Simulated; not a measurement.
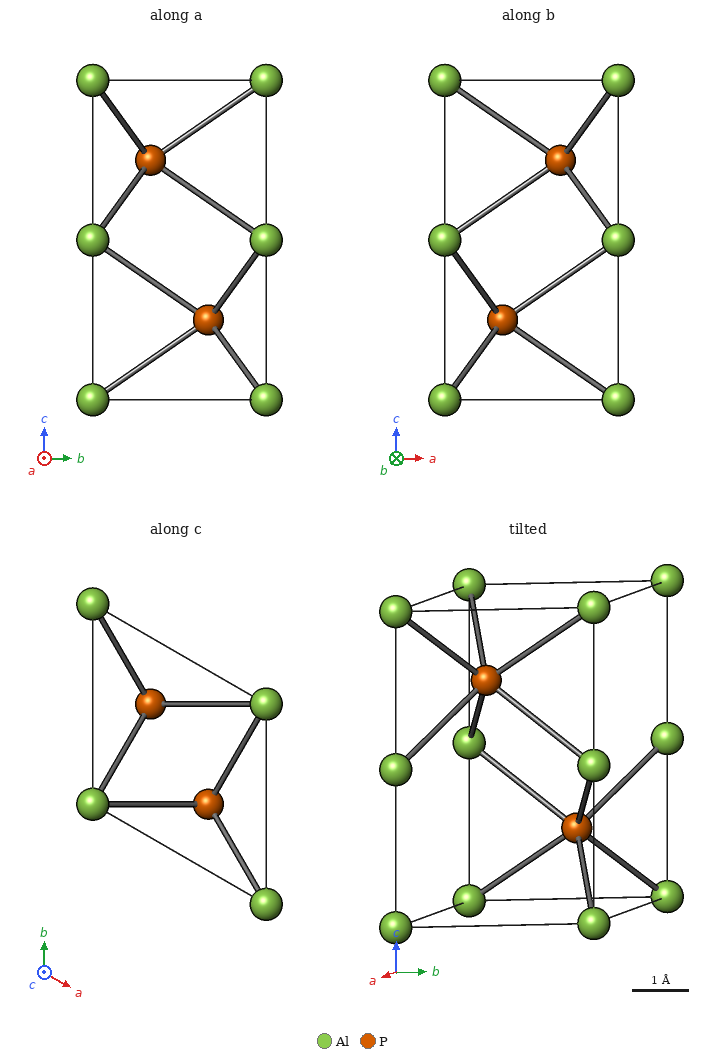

Crystal structure, ball-and-stick style, seen along the a axis, along the b axis, along the c axis and slightly off an axis. The conventional unit cell is outlined; an atom on or near a face, edge or corner is repeated at each equivalent position.

Lattice parameters: a = 3.609 Å, b = 3.609 Å, c = 5.756 Å, α = 90.00°, β = 90.00°, γ = 120.00°.

### Set out the cell and atoms as a table of Wyckoff sites.

Space group P6_3/mmc (No. 194).
| atom | site | x | y | z |
| --- | --- | --- | --- | --- |
| Al | 2a | 0.0000 | 0.0000 | 0.0000 |
| P | 2c | 0.3333 | 0.6667 | 0.2500 |

The initial geometry was a structure type filled with these elements by a generator (whether the compound takes this form wasn't checked). The geometry was optimised with DFT PBE, scalar-relativistic, plane waves, PAW.

Run time: the PBE cell relaxation behind this (4 atoms in its input) needed 15 s on one thread of Arm Neoverse V1, with a peak memory of 0.36 GiB. The host was shared, and the program was a development build.
